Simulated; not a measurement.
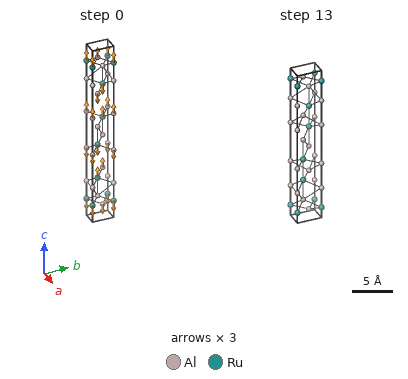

The structure of a crystal of Al2Ru (built on the Na2O-166 type type) before (left) and after (right) a relaxation, at one scale. The orange arrows give the displacements (the part carried along by the change of the cell is left out), magnified 3 times.

Style: ball-and-stick. Shown: the conventional cell (3 times the calculation's cell), slightly off an axis. Lengths and directions refer to the drawn axes.

Method: DFT, PBEsol, plane waves, PAW. Settings: plane-wave cutoff 420 eV; k-point mesh 8 × 8 × 8; occupations fermi dirac; smearing width 0.03 eV; no spin polarisation; cell and atoms relaxed; force threshold 0.01 eV/Å; at most 120 steps.

Q: What changed between the two?

A: After 11 accepted moves (13 points after the start) the energy has fallen by 1108 meV per atom. Largest force component: 4 eV/Å at the start, 0.0038 eV/Å at the end. Pressure: 60.58 GPa at the start and 0.01 GPa at the end. At 2 points the geometry stayed and the basis and grid were re-selected for the new cell (energy shift of 7.9 meV per atom at most each time). The largest moves relative to the cell, 0.50 Å, are those of Ru atoms. By element the largest moves are Ru 0.50 Å, Al 0.46 Å. The volume changes by +12.0 %, with a = b 3.584 → 4.092 Å (+14.2 %), c 22.230 → 19.100 Å (−14.1 %). Among the contacts that change: Ru–Ru 4.291 → 2.685 Å, Al–Al 3.355 → 2.723 Å, Al–Ru 2.213 → 2.625 Å, Al–Ru 2.228 → 2.455 Å. New near contacts form: Al–Al (3.35 → 2.72 Å), Ru–Ru (4.29 → 2.69 Å). Among the angles between lasting bonds that change: Ru–Al–Ru 107.1° → 112.9°. The space group stays R-3m (No. 166). The run took 40 s on 2 threads of AMD EPYC 7R13 Processor (Zen 3), on a shared host, peak memory 0.6 GiB.
